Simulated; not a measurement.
## Field-gradient calculation, with input and output: KBS₄Cl₄O₁₂ (part 1 of 3)

- system: KBS₄Cl₄O₁₂ (44 atoms in the cell)
- method: DFT, PBE, plane waves, PAW, no spin polarisation

Some settings of this run were made unusual or wrong on purpose.

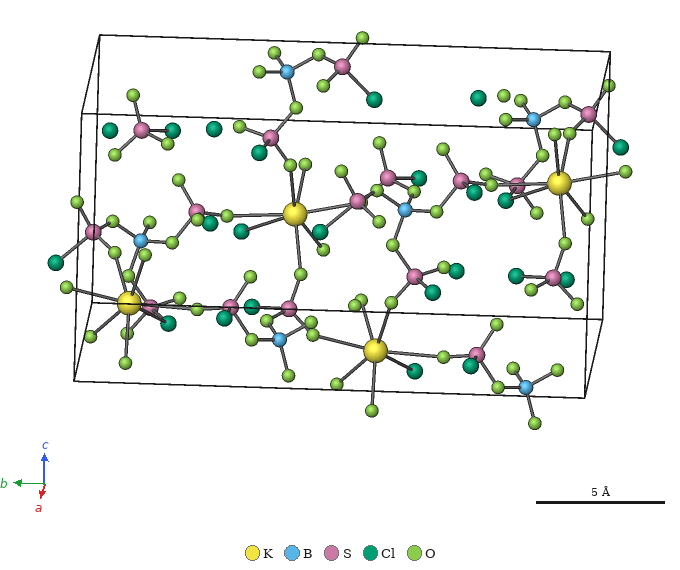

The structure as given in the input (ball-and-stick view of the cell 2 times as large as that of the calculation, set on its symmetry axes, seen at an oblique angle; bonded neighbours outside the cell are drawn too).

## Input
```yaml
crystal:
  lattice:
    - [4.073415519, -10.0425401903, 0.0]
    - [4.073415519, 10.0425401903, 0.0]
    - [-3.4775975896, 0.0, 9.9211634401]
  atoms:
    - { symbol: K, position: [0.2304159712, 0.3954954739, 0.5953592877] }
    - { symbol: K, position: [0.3954954739, 0.2304159712, 0.0953592877] }
    - { symbol: B, position: [0.7632980015, 0.0020598933, -0.0021201144] }
    - { symbol: B, position: [0.0020598933, 0.7632980015, 0.4978798856] }
    - { symbol: S, position: [0.4925613673, 0.936415469, 0.0628450949] }
    - { symbol: S, position: [0.8290790086, 0.1183960901, 0.7764804985] }
    - { symbol: S, position: [0.6308443859, 0.6682157001, 0.9551066777] }
    - { symbol: S, position: [0.0868462647, 0.2734898176, 0.2023384615] }
    - { symbol: S, position: [0.936415469, 0.4925613673, 0.5628450949] }
    - { symbol: S, position: [0.1183960901, 0.8290790086, 0.2764804985] }
    - { symbol: S, position: [0.6682157001, 0.6308443859, 0.4551066777] }
    - { symbol: S, position: [0.2734898176, 0.0868462647, 0.7023384615] }
    - { symbol: Cl, position: [0.2237429625, 0.7058247701, 0.9477282654] }
    - { symbol: Cl, position: [0.5609813567, 0.9078998936, 0.6487720987] }
    - { symbol: Cl, position: [0.8155472518, 0.7169388729, 0.8705877513] }
    - { symbol: Cl, position: [0.2173964322, 0.5369834035, 0.2630656932] }
    - { symbol: Cl, position: [0.7058247701, 0.2237429625, 0.4477282654] }
    - { symbol: Cl, position: [0.9078998936, 0.5609813567, 0.1487720987] }
    - { symbol: Cl, position: [0.7169388729, 0.8155472518, 0.3705877513] }
    - { symbol: Cl, position: [0.5369834035, 0.2173964322, 0.7630656932] }
    - { symbol: O, position: [0.5891493318, 0.9435586769, 0.9602536652] }
    - { symbol: O, position: [0.5234386249, 0.0917394647, 0.0788194019] }
    - { symbol: O, position: [0.5294511278, 0.898964711, 0.1794739015] }
    - { symbol: O, position: [0.8268655583, 0.0235039946, 0.8776274222] }
    - { symbol: O, position: [0.9455980883, 0.1510650157, 0.6990352613] }
    - { symbol: O, position: [0.8582039438, 0.2658460622, 0.8408954054] }
    - { symbol: O, position: [0.7455634311, 0.8671574809, 0.044207299] }
    - { symbol: O, position: [0.5976073891, 0.5638108179, 0.0447821615] }
    - { symbol: O, position: [0.477120653, 0.5938580053, 0.847850041] }
    - { symbol: O, position: [0.8956400871, 0.1765163473, 0.1126893167] }
    - { symbol: O, position: [0.1817810828, 0.2689445585, 0.1208953278] }
    - { symbol: O, position: [0.0674542471, 0.2140289134, 0.3207070822] }
    - { symbol: O, position: [0.9435586769, 0.5891493318, 0.4602536652] }
    - { symbol: O, position: [0.0917394647, 0.5234386249, 0.5788194019] }
    - { symbol: O, position: [0.898964711, 0.5294511278, 0.6794739015] }
    - { symbol: O, position: [0.0235039946, 0.8268655583, 0.3776274222] }
    - { symbol: O, position: [0.1510650157, 0.9455980883, 0.1990352613] }
    - { symbol: O, position: [0.2658460622, 0.8582039438, 0.3408954054] }
    - { symbol: O, position: [0.8671574809, 0.7455634311, 0.544207299] }
    - { symbol: O, position: [0.5638108179, 0.5976073891, 0.5447821615] }
    - { symbol: O, position: [0.5938580053, 0.477120653, 0.347850041] }
    - { symbol: O, position: [0.1765163473, 0.8956400871, 0.6126893167] }
    - { symbol: O, position: [0.2689445585, 0.1817810828, 0.6208953278] }
    - { symbol: O, position: [0.2140289134, 0.0674542471, 0.8207070822] }
kpoints:
  mp_grid: { grid: [3, 3, 2] }
scf:
  occupations: { method: fermi_dirac, width: 0.02 }
  mixing: { algorithm: anderson, beta: 0.001, ndim: 1 }
  max_iter: 50
hamiltonian:
  xc: pbe
  pseudopotentials: { kind: paw }
output:
  forces: true
  stress: true
  populations: true
  efg:
    quadrupole_moments_barn: { K: 0.0603, B: 0.04059, S: -0.0694, Cl: -0.08112, O: -0.02558 }
    contact_densities: true
```

Launched with:
```bash
dft run input.yaml --threads 4 --pin off --max-ram 8192MiB --backend cpu --events-out ev --progress --plain --runs-dir out
```

## The program's output
```
Engine: dft, x86_64-unknown-linux-gnu
Pseudopotentials: kind: paw
Pseudopotential: K, paw, valence charge 9, recommended cutoff 420 eV (normal), K.paw
Pseudopotential: B, paw, valence charge 3, recommended cutoff 420 eV (normal), B.paw
Pseudopotential: S, paw, valence charge 6, recommended cutoff 420 eV (normal), S.paw
Pseudopotential: Cl, paw, valence charge 7, recommended cutoff 420 eV (normal), Cl.paw
Pseudopotential: O, paw, valence charge 6, recommended cutoff 420 eV (normal), O.paw
Functional definition: PBE
  parameter kappa = 0.804
  parameter beta = 0.06672455060314922
  exchange = pbe_x(kappa = kappa, mu = beta*pi^2/3)
  correlation = pbe_c(beta = beta)
Crystal: 44 atoms, lattice volume = 811.699 Å³
Basis set: ecut = 420 eV, 15893 PW (Γ), exchange–correlation on 150×150×144 points (8 copies of the dense FFT grid, shifted against one another)
Bands: 180, of which v1, the nominal top of the filled ones, is band 136 counted from 1 (135 counted from 0)
Symmetry: 2 space group operations
Space group: Cc (ITA 9), of the structure as read, at distance tolerance 9.3e-5 Å
k-points: 8 of 18 (time reversal used)
Non-local potential: K, projectors of the file, l = 0: 3, l = 1: 2, l = 2: 2
Non-local potential: B, projectors of the file, l = 0: 2, l = 1: 2, l = 2: 1
Non-local potential: S, projectors of the file, l = 0: 2, l = 1: 2, l = 2: 2
Non-local potential: Cl, projectors of the file, l = 0: 2, l = 1: 2, l = 2: 2
Non-local potential: O, projectors of the file, l = 0: 2, l = 1: 2, l = 2: 1
PAW form: soft (Blöchl's): semilocal exchange-correlation on the pseudo side does not see the compensation charge
PAW one-centre angular grid: K, 110 points (default); XC on 64 Gauss nodes
PAW one-centre angular grid: B, 110 points (default); XC on 64 Gauss nodes
PAW one-centre angular grid: S, 110 points (default); XC on 64 Gauss nodes
PAW one-centre angular grid: Cl, 110 points (default); XC on 64 Gauss nodes
PAW one-centre angular grid: O, 110 points (default); XC on 64 Gauss nodes
Initial density: superposition of atomic densities (neutral atoms: chi_scale 0, normalization atom), corrected by the library's trained network
Initial wavefunctions: pseudopotential atomic-orbital guess
Functional: x = pbe(κ = 0.804, μ = 0.2195149727645171), c = pbe(β = 0.06672455060314922)
SCF iter   1: F=—  HF=-32853.327755 eV  |F-HF|=—  |Δ(HF+E_count)|=         —  Δρ=3.17e-3  dr2=8.05e-2  ethr=1.77e-3  ⟨swp⟩=6.9  Hψ=6789  notcnv=0  defer=157
preconditioner: auto → Resta (q_TF=auto, 2.274 Å⁻¹)  ε∞=3.0  [insulator: Δε(μ)=4.573 eV  Ē_g=15.206 eV  σ=0.020 eV  W_gap=1.00  n_scr=146 (ndim 1)  ℏωp=21.3 eV  f_vac=0.221  D(μ)=0.00/eV (n_scr^D=0)  ε∞_Penn≈3.0]
SCF iter   2: F=—  HF=-32853.329144 eV  |F-HF|=—  |Δ(HF+E_count)|=   1.39e-3  Δρ=3.15e-3  dr2=7.80e-2  ethr=2.96e-5  ⟨swp⟩=2.0  Hψ=2298  notcnv=0  defer=273
SCF iter   3: F=—  HF=-32853.329769 eV  |F-HF|=—  |Δ(HF+E_count)|=   6.25e-4  Δρ=3.15e-3  dr2=7.80e-2  ethr=2.87e-5  ⟨swp⟩=1.0  Hψ=1152  notcnv=0  defer=273
SCF iter   4: F=—  HF=-32853.328850 eV  |F-HF|=—  |Δ(HF+E_count)|=   9.19e-4  Δρ=3.15e-3  dr2=7.77e-2  ethr=2.87e-5  ⟨swp⟩=1.0  Hψ=1152  notcnv=0  defer=273
SCF iter   5: F=—  HF=-32853.328411 eV  |F-HF|=—  |Δ(HF+E_count)|=   4.38e-4  Δρ=3.14e-3  dr2=7.75e-2  ethr=2.86e-5  ⟨swp⟩=1.0  Hψ=1152  notcnv=0  defer=273
SCF iter   6: F=—  HF=-32853.330751 eV  |F-HF|=—  |Δ(HF+E_count)|=   2.34e-3  Δρ=3.14e-3  dr2=7.73e-2  ethr=2.85e-5  ⟨swp⟩=1.0  Hψ=1152  notcnv=0  defer=273
SCF iter   7: F=—  HF=-32853.332303 eV  |F-HF|=—  |Δ(HF+E_count)|=   1.55e-3  Δρ=3.14e-3  dr2=7.71e-2  ethr=2.84e-5  ⟨swp⟩=1.0  Hψ=1152  notcnv=0  defer=273
SCF iter   8: F=—  HF=-32853.329302 eV  |F-HF|=—  |Δ(HF+E_count)|=   3.00e-3  Δρ=3.13e-3  dr2=7.69e-2  ethr=2.83e-5  ⟨swp⟩=1.0  Hψ=1152  notcnv=0  defer=273
SCF iter   9: F=—  HF=-32853.330002 eV  |F-HF|=—  |Δ(HF+E_count)|=   7.00e-4  Δρ=3.13e-3  dr2=7.67e-2  ethr=2.83e-5  ⟨swp⟩=1.0  Hψ=1152  notcnv=0  defer=273
SCF iter  10: F=—  HF=-32853.328700 eV  |F-HF|=—  |Δ(HF+E_count)|=   1.30e-3  Δρ=3.12e-3  dr2=7.64e-2  ethr=2.82e-5  ⟨swp⟩=1.0  Hψ=1152  notcnv=0  defer=273
SCF iter  11: F=—  HF=-32853.331572 eV  |F-HF|=—  |Δ(HF+E_count)|=   2.87e-3  Δρ=3.12e-3  dr2=7.62e-2  ethr=2.81e-5  ⟨swp⟩=1.0  Hψ=1152  notcnv=0  defer=273
SCF iter  12: F=—  HF=-32853.328663 eV  |F-HF|=—  |Δ(HF+E_count)|=   2.91e-3  Δρ=3.12e-3  dr2=7.60e-2  ethr=2.80e-5  ⟨swp⟩=1.0  Hψ=1152  notcnv=0  defer=273
SCF iter  13: F=—  HF=-32853.327577 eV  |F-HF|=—  |Δ(HF+E_count)|=   1.09e-3  Δρ=3.11e-3  dr2=7.58e-2  ethr=2.79e-5  ⟨swp⟩=1.0  Hψ=1152  notcnv=0  defer=273
SCF iter  14: F=—  HF=-32853.327014 eV  |F-HF|=—  |Δ(HF+E_count)|=   5.63e-4  Δρ=3.11e-3  dr2=7.56e-2  ethr=2.79e-5  ⟨swp⟩=1.0  Hψ=1152  notcnv=0  defer=273
SCF iter  15: F=—  HF=-32853.327008 eV  |F-HF|=—  |Δ(HF+E_count)|=   6.15e-6  Δρ=3.10e-3  dr2=7.54e-2  ethr=2.78e-5  ⟨swp⟩=1.0  Hψ=1152  notcnv=0  defer=273
SCF iter  16: F=—  HF=-32853.326465 eV  |F-HF|=—  |Δ(HF+E_count)|=   5.43e-4  Δρ=3.10e-3  dr2=7.52e-2  ethr=2.77e-5  ⟨swp⟩=1.0  Hψ=1152  notcnv=0  defer=273
SCF iter  17: F=—  HF=-32853.326029 eV  |F-HF|=—  |Δ(HF+E_count)|=   4.36e-4  Δρ=3.10e-3  dr2=7.49e-2  ethr=2.76e-5  ⟨swp⟩=1.0  Hψ=1152  notcnv=0  defer=273
SCF iter  18: F=—  HF=-32853.325599 eV  |F-HF|=—  |Δ(HF+E_count)|=   4.29e-4  Δρ=3.09e-3  dr2=7.47e-2  ethr=2.75e-5  ⟨swp⟩=1.0  Hψ=1152  notcnv=0  defer=273
SCF iter  19: F=—  HF=-32853.325249 eV  |F-HF|=—  |Δ(HF+E_count)|=   3.51e-4  Δρ=3.09e-3  dr2=7.45e-2  ethr=2.75e-5  ⟨swp⟩=1.0  Hψ=1152  notcnv=0  defer=273
SCF iter  20: F=—  HF=-32853.324953 eV  |F-HF|=—  |Δ(HF+E_count)|=   2.95e-4  Δρ=3.08e-3  dr2=7.43e-2  ethr=2.74e-5  ⟨swp⟩=1.0  Hψ=1152  notcnv=0  defer=273
SCF iter  21: F=—  HF=-32853.324632 eV  |F-HF|=—  |Δ(HF+E_count)|=   3.21e-4  Δρ=3.08e-3  dr2=7.41e-2  ethr=2.73e-5  ⟨swp⟩=1.0  Hψ=1152  notcnv=0  defer=273
SCF iter  22: F=—  HF=-32853.327115 eV  |F-HF|=—  |Δ(HF+E_count)|=   2.48e-3  Δρ=3.08e-3  dr2=7.39e-2  ethr=2.72e-5  ⟨swp⟩=1.0  Hψ=1152  notcnv=0  defer=273
SCF iter  23: F=—  HF=-32853.324493 eV  |F-HF|=—  |Δ(HF+E_count)|=   2.62e-3  Δρ=3.07e-3  dr2=7.37e-2  ethr=2.72e-5  ⟨swp⟩=1.0  Hψ=1152  notcnv=0  defer=273
SCF iter  24: F=—  HF=-32853.326600 eV  |F-HF|=—  |Δ(HF+E_count)|=   2.11e-3  Δρ=3.07e-3  dr2=7.35e-2  ethr=2.71e-5  ⟨swp⟩=1.0  Hψ=1152  notcnv=0  defer=273
SCF iter  25: F=—  HF=-32853.324890 eV  |F-HF|=—  |Δ(HF+E_count)|=   1.71e-3  Δρ=3.06e-3  dr2=7.33e-2  ethr=2.70e-5  ⟨swp⟩=1.0  Hψ=1152  notcnv=0  defer=273
SCF iter  26: F=—  HF=-32853.324124 eV  |F-HF|=—  |Δ(HF+E_count)|=   7.66e-4  Δρ=3.06e-3  dr2=7.30e-2  ethr=2.69e-5  ⟨swp⟩=1.0  Hψ=1152  notcnv=0  defer=273
SCF iter  27: F=—  HF=-32853.323664 eV  |F-HF|=—  |Δ(HF+E_count)|=   4.60e-4  Δρ=3.06e-3  dr2=7.28e-2  ethr=2.69e-5  ⟨swp⟩=1.0  Hψ=1152  notcnv=0  defer=273
SCF iter  28: F=—  HF=-32853.323410 eV  |F-HF|=—  |Δ(HF+E_count)|=   2.54e-4  Δρ=3.05e-3  dr2=7.26e-2  ethr=2.68e-5  ⟨swp⟩=1.0  Hψ=1152  notcnv=0  defer=273
SCF iter  29: F=—  HF=-32853.323286 eV  |F-HF|=—  |Δ(HF+E_count)|=   1.24e-4  Δρ=3.05e-3  dr2=7.24e-2  ethr=2.67e-5  ⟨swp⟩=1.0  Hψ=1152  notcnv=0  defer=273
SCF iter  30: F=—  HF=-32853.324692 eV  |F-HF|=—  |Δ(HF+E_count)|=   1.41e-3  Δρ=3.05e-3  dr2=7.22e-2  ethr=2.66e-5  ⟨swp⟩=1.0  Hψ=1152  notcnv=0  defer=273
SCF iter  31: F=—  HF=-32853.323801 eV  |F-HF|=—  |Δ(HF+E_count)|=   8.91e-4  Δρ=3.04e-3  dr2=7.20e-2  ethr=3.68e-7  ⟨swp⟩=9.8  Hψ=6100  notcnv=0
Mixer restart at iter 31: flushing history
iteration 31: the SCF's residuals had fallen too slowly under its mixing. It goes on by minimising its free energy, and can end on another state than longer mixing would; under `scf.algorithm: density_mixing` no SCF does so, but by `scf.convergence.dm_fallback`
SCF iter  32: F=—  HF=-32853.300812 eV  |F-HF|=—  |Δ(HF+E_count)|=   2.30e-2  Δρ=1.22e-3  dr2=1.89e-2  ethr=3.68e-7  ⟨swp⟩=9.0  Hψ=11781  notcnv=0
SCF iter  33: F=—  HF=-32853.294313 eV  |F-HF|=—  |Δ(HF+E_count)|=   6.50e-3  Δρ=3.80e-4  dr2=1.20e-3  ethr=3.68e-7  ⟨swp⟩=7.0  Hψ=7837  notcnv=0
SCF iter  34: F=—  HF=-32853.293982 eV  |F-HF|=—  |Δ(HF+E_count)|=   3.30e-4  Δρ=6.02e-5  dr2=5.11e-5  ethr=3.68e-7  ⟨swp⟩=5.0  Hψ=5369  notcnv=0
SCF iter  35: F=—  HF=-32853.293967 eV  |F-HF|=—  |Δ(HF+E_count)|=   1.57e-5  Δρ=2.44e-5  dr2=4.66e-6  ethr=1.88e-8  ⟨swp⟩=4.0  Hψ=5187  notcnv=0
SCF iter  36: F=—  HF=-32853.293966 eV  |F-HF|=—  |Δ(HF+E_count)|=   1.30e-6  Δρ=4.69e-6  dr2=2.11e-7  ethr=1.71e-9  ⟨swp⟩=2.0  Hψ=4491  notcnv=0
SCF iter  37: F=-32853.293965 eV  HF=-32853.293965 eV  |F-HF|=1.82e-8  |Δ(HF+E_count)|=   6.30e-8  Δρ=1.40e-6  dr2=2.05e-8  ethr=3.68e-11  ⟨swp⟩=2.4  Hψ=4955  notcnv=0
SCF iter  38: F=-32853.293965 eV  HF=-32853.293965 eV  |F-HF|=1.83e-8  |Δ(HF+E_count)|=    0.00e0  Δρ=1.40e-6  dr2=2.06e-8  ethr=7.54e-12  ⟨swp⟩=2.5  Hψ=4776  notcnv=0
SCF 1 converged in 38 iterations: F = -32853.293965 eV  dr2 = 2.06e-8
  greatest PAW one-centre occupation: 0.987 electrons in one spin orbital (limit 2), on the K atom at site 1 (counted from 0), in its partial waves of l = 0
```

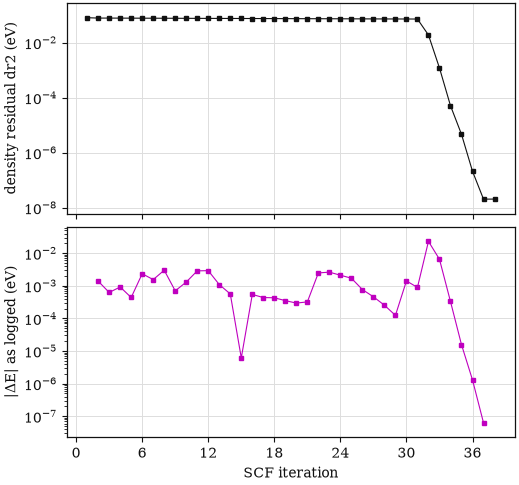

Convergence of the self-consistent field: density residual dr2 and size of the energy change against the SCF iteration. The residual lingers near 0.08 from about step 1 to 31 before it falls again.

```
SCF converged after 38 iterations
Free energy (F): -32853.293965 eV
Harris-Foulkes:  -32853.293965 eV  (|F-HF|=1.83e-8)
Internal energy: -32853.293965 eV  (E = F + TS)
E sigma→0 (E₀):  -32853.293965 eV
Fermi energy:    2.545958 eV
--- Per-component energies (eV) ---
  E_band       = -1983.048763
  E_kinetic    = 7045.556897
  E_local      = -20648.598494  (includes V_loc(G=0)·N_el)
  E_nonlocal   = 1639.933235
  E_hartree    = 7634.007866
  E_xc         = -3736.473021
  E_vxc        = -4339.165193  (∫ρ·V_xc dr)
  E_paw        = -15600.655755  (= ΣΔE_a)
  E_vpaw       = -948.850363  (= ΣTr[D̂ρ^β])
  E_aug_tail   = 0.059436  (compensation charges beyond the density's cutoff)
  E_ewald      = -9187.124130
  E_smearing   = -0.000000  (= −TS)
  E_closure    = -0.000000  (closes the sum)
  Σ components = -32853.293965   (vs F -32853.293965, Δ=0.00e0)
--- Forces (eV/Å), atoms counted from 1 ---
  atom   1  K      0.00026959    -0.00015976     0.00051360
  atom   2  K      0.00026959     0.00015976     0.00051360
  atom   3  B     -0.00865452    -0.00978184     0.00081254
  atom   4  B     -0.00865452     0.00978184     0.00081254
  atom   5  S     -0.00663089     0.00535392     0.01865272
  atom   6  S      0.00505983     0.00809092    -0.00353666
  atom   7  S      0.01000334     0.00823707     0.00511120
  atom   8  S     -0.01446317    -0.00829253     0.00254176
  atom   9  S     -0.00663089    -0.00535392     0.01865272
  atom  10  S      0.00505983    -0.00809092    -0.00353666
  atom  11  S      0.01000334    -0.00823707     0.00511120
  atom  12  S     -0.01446317     0.00829253     0.00254176
  atom  13  Cl     0.00401227    -0.00287762     0.00063415
  atom  14  Cl    -0.00377355    -0.00142033     0.00078219
  atom  15  Cl     0.00186971    -0.00112167    -0.00108709
  atom  16  Cl     0.00044013    -0.00040278    -0.00082229
  atom  17  Cl     0.00401227     0.00287762     0.00063415
  atom  18  Cl    -0.00377355     0.00142033     0.00078219
  atom  19  Cl     0.00186971     0.00112167    -0.00108709
  atom  20  Cl     0.00044013     0.00040278    -0.00082229
  atom  21  O      0.01069999     0.00218814    -0.00712376
  atom  22  O     -0.00497646    -0.01342122    -0.00493402
  atom  23  O      0.00270113     0.00683361    -0.00768358
  atom  24  O     -0.00631639     0.00077446     0.00335289
  atom  25  O      0.00181803    -0.00410363    -0.00135136
  atom  26  O     -0.00235960    -0.00275160     0.00276900
  atom  27  O      0.00594050     0.00272445    -0.00801324
  atom  28  O     -0.00615411    -0.00305447     0.00505413
  atom  29  O     -0.00526092     0.00025886    -0.00609041
  atom  30  O      0.00678725     0.00669399     0.00219660
  atom  31  O      0.00758234     0.00143464    -0.00576385
  atom  32  O      0.00141688     0.00493458     0.00392713
  atom  33  O      0.01069999    -0.00218814    -0.00712376
  atom  34  O     -0.00497646     0.01342122    -0.00493402
  atom  35  O      0.00270113    -0.00683361    -0.00768358
  atom  36  O     -0.00631639    -0.00077446     0.00335289
  atom  37  O      0.00181803     0.00410363    -0.00135136
  atom  38  O     -0.00235960     0.00275160     0.00276900
  atom  39  O      0.00594050    -0.00272445    -0.00801324
  atom  40  O     -0.00615411     0.00305447     0.00505413
  atom  41  O     -0.00526092    -0.00025886    -0.00609041
  atom  42  O      0.00678725    -0.00669399     0.00219660
  atom  43  O      0.00758234    -0.00143464    -0.00576385
  atom  44  O      0.00141688    -0.00493458     0.00392713
  max |Σ_I F_I| component: 1.17e-4 eV/Å
--- Stress (GPa, compression-positive) ---
        1.169888      -0.000000      -0.112026
       -0.000000       1.274564      -0.000000
       -0.112027      -0.000000       0.947115
  P = ⅓ Tr σ = 1.1305 GPa (11.305 kbar)
```

Time and hardware: of two timed runs behind this (inputs of 44 atoms), the shorter took 2.6 min of wall time and the longer 11 min, on 4 threads of Intel Xeon 6975P-C (Granite Rapids). The hosts were shared with other jobs. The program was a development build.
